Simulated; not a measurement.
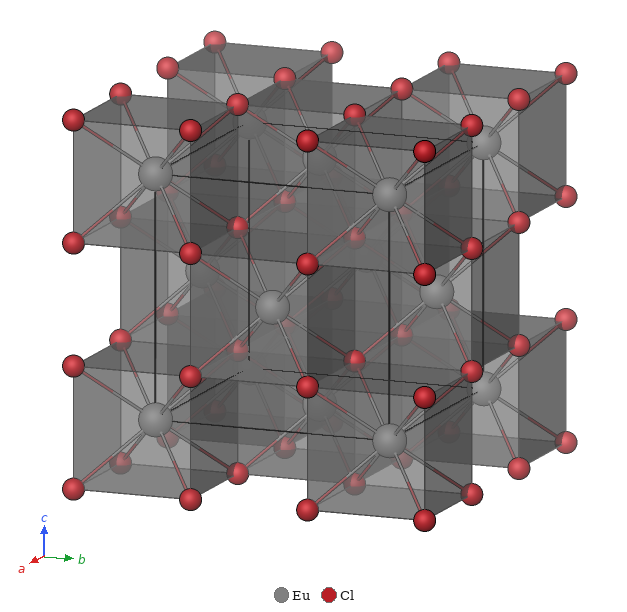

View slightly off an axis, drawn as a polyhedral model. The frame is the conventional unit cell; atoms at its boundary are shown with their periodic copies. Some atoms of the next cells are drawn as well. Cell: a = 6.87 Å, b = 6.87 Å, c = 6.87 Å, α = 90.00°, β = 90.00°, γ = 90.00°.

Note that this is a generated cell, made by putting these elements into a known structure type (the compound may or may not exist in this form), and that it hasn't been relaxed. It went into a calculation with the program.

**State composition, symmetry and coordination.**

The stoichiometry is EuCl2. It takes space group Fm-3m (No. 225) on a face-centred cubic lattice. Its structure type: fluorite (CaF₂ type). The cell has 12 atoms, namely 4 Eu, 8 Cl. The polyhedra are EuCl8 cubes; they share edges. Eu bonds to eight Cl in a cubic arrangement at about 3.0 Å. Cl bonds to four Eu in a tetrahedral arrangement at about 3.0 Å.

Run with an electronic-structure code, DFT, PAW plane waves, r2SCAN and these settings: a cutoff energy of 500 eV, k-points about 0.26 Å⁻¹ apart, Fermi-Dirac smearing of 0.025 eV, collinear spins.

**Which atoms carry magnetic moments in this run, and how do they order?**

The state reached is ferromagnetic. Sizes: Eu 6.9 μB; net moment 14.0 μB in the run's cell of 6 atoms.

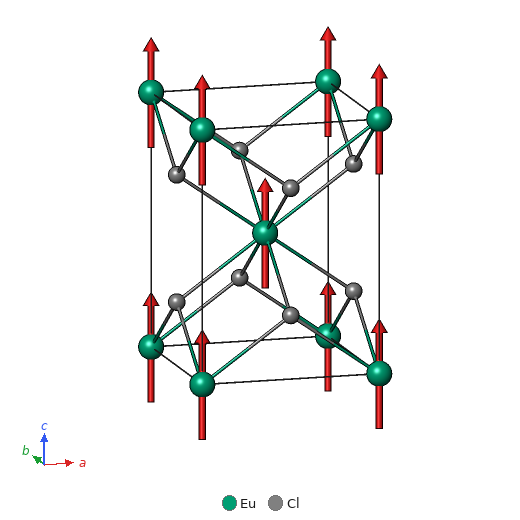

Site moments above 0.25 μB as arrows, small induced ones on non-metal atoms left out (red along the largest or up, blue against, purple across). The run's cell of 6 atoms is drawn, so axes and origin can differ from the first picture.

**Metal or not?**

A semiconductor at this level, with a gap of 1.33 eV on the k-mesh.

**What net charge does each kind of atom have (Bader)?**

Eu +1.61 e; Cl -0.81 e.

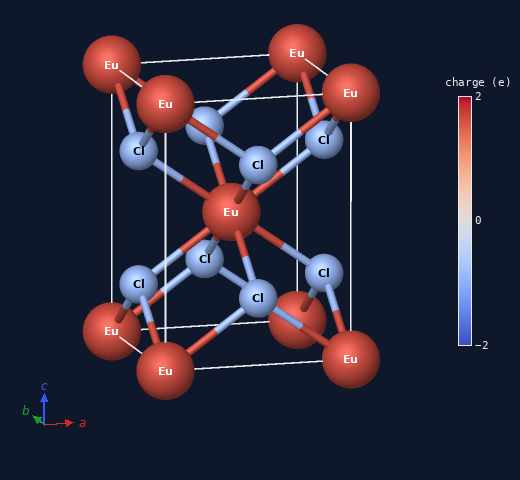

The atoms coloured by those charges. The run's cell of 6 atoms is drawn, so axes and origin can differ from the first picture.

**Is this an equilibrium geometry for the method given?**

No. All forces vanish to within 0.01 eV/Å. The pressure is 1.3 GPa, so the cell would expand.

Timing: the run behind this (6 atoms in its input) needed 49 s (wall time) on one thread (processor not recorded). The program was a development build.
